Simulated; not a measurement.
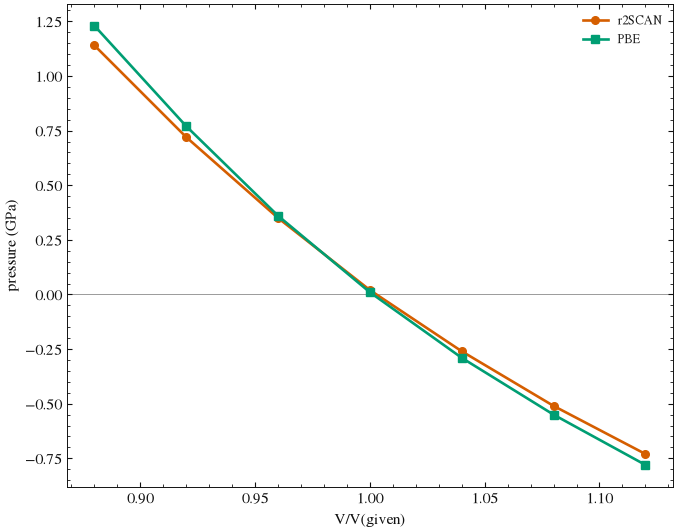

The plot gives the computed pressure against V/V(given), with one curve for each functional, for Ba (space group P6_3/mmc).

How it was computed, with an electronic-structure code: plane-wave DFT, scalar-relativistic PAW made under PBE with cores redone for the functional, no dispersion; the given relaxed cell is scaled uniformly, energy at zero smearing counts from the unscaled cell, pressure at the given Fermi-Dirac smearing is positive in compression. All runs: no spin polarisation.

- smearing width: 0.1 eV
- k mesh: 9×9×3

Settings that differ: r2SCAN: wave cutoff 500 eV; PBE: wave cutoff 420 eV; V(given) differs: r2SCAN 66.89 Å³/atom, PBE 64.10 Å³/atom.

Tabulate the plotted points.

r2SCAN:
```json
{"V/V(given)": "0.88", "pressure (GPa)": "1.14"}
{"V/V(given)": "0.92", "pressure (GPa)": "0.72"}
{"V/V(given)": "0.96", "pressure (GPa)": "0.35"}
{"V/V(given)": "1.00", "pressure (GPa)": "0.02"}
{"V/V(given)": "1.04", "pressure (GPa)": "-0.26"}
{"V/V(given)": "1.08", "pressure (GPa)": "-0.51"}
{"V/V(given)": "1.12", "pressure (GPa)": "-0.73"}
```

PBE:
```json
{"V/V(given)": "0.88", "pressure (GPa)": "1.23"}
{"V/V(given)": "0.92", "pressure (GPa)": "0.77"}
{"V/V(given)": "0.96", "pressure (GPa)": "0.36"}
{"V/V(given)": "1.00", "pressure (GPa)": "0.01"}
{"V/V(given)": "1.04", "pressure (GPa)": "-0.29"}
{"V/V(given)": "1.08", "pressure (GPa)": "-0.55"}
{"V/V(given)": "1.12", "pressure (GPa)": "-0.78"}
```

Wall time of the runs with 4 atoms in the input: PBE equation of state (7 runs), 15 to 21 s each; r2SCAN equation of state (7 runs), 39 to 51 s each. They ran on one thread of Intel Xeon Platinum 8259CL (Skylake/Cascade Lake). Launch command: `dft run input.yaml --threads 1 --pin off --max-ram 3584MiB --backend cpu --events-out ev --progress --plain --runs-dir out`. Each time covers all that its run computed. The hosts were shared, so the times are rough. The program was a development build.
